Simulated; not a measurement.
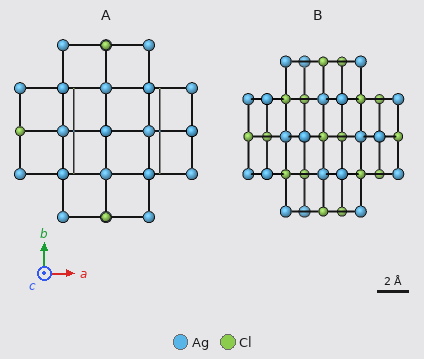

Two geometries of solid AgCl (a generated structure, set up in Cm) (coarse preliminary run), drawn at one scale. One is the start of a relaxation, the other its converged end. A ball-and-stick model of the conventional cell (2 times the calculation's cell), seen along the c axis. Lengths and directions refer to the drawn axes.

Method: DFT PBE, scalar-relativistic, plane waves, PAW. Set-up: plane-wave cutoff 420 eV; k-point mesh 6 × 6 × 4; occupations gaussian; smearing width 0.1 eV; no spin polarisation; cell and atoms relaxed; force threshold 0.04 eV/Å; at most 70 steps.

### Which one is relaxed?

Structure A is the relaxed one. After 10 accepted moves (13 points after the start) the energy has fallen by 2.508 eV per cell of the calculation. Largest force component: 2.3 eV/Å at the start, 0.0009 eV/Å at the end. Pressure: 33.11 GPa at the start and 0.11 GPa at the end. The line search rejected the trial step at point 9 of the run, counted from 0. At 2 points the geometry stayed and the basis and grid were re-selected for the new cell (energy shift of 24.4 meV per cell of the calculation at most each time). The largest moves relative to the cell, 0.86 Å, are those of Ag and Cl atoms. By element the largest moves are Cl 0.86 Å, Ag 0.86 Å. The volume changes by +38.0 %, with a 4.872 → 5.586 Å (+14.6 %), b 4.875 → 5.587 Å (+14.6 %), c 5.380 → 5.650 Å (+5.0 %). Near-neighbour distances that change, for instance: Cl–Cl 2.531 → 3.974 Å, Ag–Ag 2.531 → 3.970 Å, Ag–Cl 3.388 → 2.824 Å, Ag–Cl 2.438 → 2.793 Å. Near contacts open: Ag–Ag (2.53 → 3.97 Å). Bond angles that change, for instance: Ag–Cl–Ag 139.9° → 89.9°, Cl–Ag–Cl 139.9° → 90.1°, Cl–Ag–Cl 137.7° → 180.0°. The space group (tolerance 0.01 Å) goes from Cm (No. 8) to I4/mmm (No. 139). Cost: 2.2 min on 1 thread of Arm Neoverse V1, with other jobs on the host, peak memory 0.37 GiB.
